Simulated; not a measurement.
System: KBr (wurtzite type before relaxing), space group P6_3/mmc (No. 194), 4 atoms in the cell, relaxed with r2SCAN; unstrained, a = 5.619 Å, c = 6.554 Å (hexagonal axes). The cell is strained biaxially in the xy plane; the length along z and the atoms are relaxed again with r2SCAN. Points keep the names and reduced coordinates of the unstrained primitive cell. Level of theory: PBE, built-in PAW set, no spin polarisation, no spin-orbit coupling, 6×6×4 k mesh, 420 eV cutoff.

At 0 % the lowest conduction levels at the points plotted lie 4.19 eV (Γ), 5.46 eV (A), 5.87 eV (K) and 6.01 eV (M) above the valence top at Γ.

How does each level move from −4.99 % to +0.5 %?

Γ falls by 0.17 eV, A falls by 0.21 eV, K falls by 0.08 eV and M falls by 0.13 eV. Straight lines through the points have slopes of −30 at Γ, −39 at A, −14 at K and −25 at M (meV for each 1 % of strain). The lowest is the one at Γ, over the whole range, so among these points the gap stays direct.

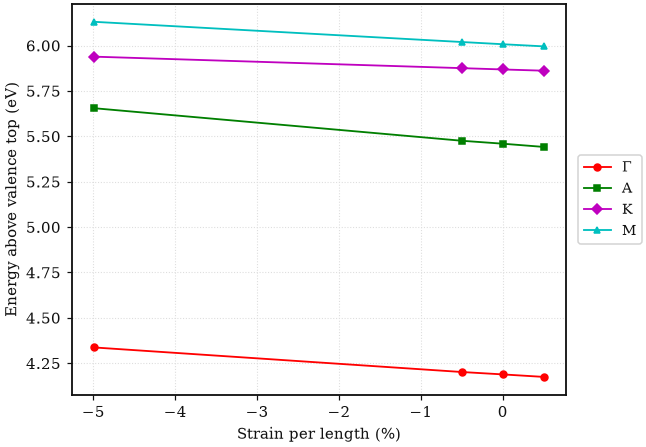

Lowest conduction level at each named k point, counted from the valence-band top at Γ. The names follow the standardised cell of this lattice; in reduced coordinates of the cell that was run, A is (0, 0, 0.5), K is (0.333, 0.333, 0) and M is (0.5, 0, 0).

```csv
strain,Γ (eV),A (eV),K (eV),M (eV)
−4.99 %,4.34,5.65,5.94,6.13
−0.5 %,4.20,5.48,5.88,6.02
0 %,4.19,5.46,5.87,6.01
+0.5 %,4.17,5.44,5.86,6.00
```

Spin-orbit coupling is left out, which matters for Br. LDA, GGA and most meta-GGA functionals understate gaps. The usual form of KBr is rocksalt.

Cost: 4 timed runs behind this (PBE single point; inputs of 4 atoms) took 1.5 to 2.5 s of wall time each, on 2 to 4 threads of Arm Neoverse N1 (where recorded). Launch command of the longest: `dft run input.yaml --threads 4 --pin off --max-ram 3686MiB --backend cpu --events-out ev --progress --plain --runs-dir out`. Some hosts were shared, and the program was a development build.
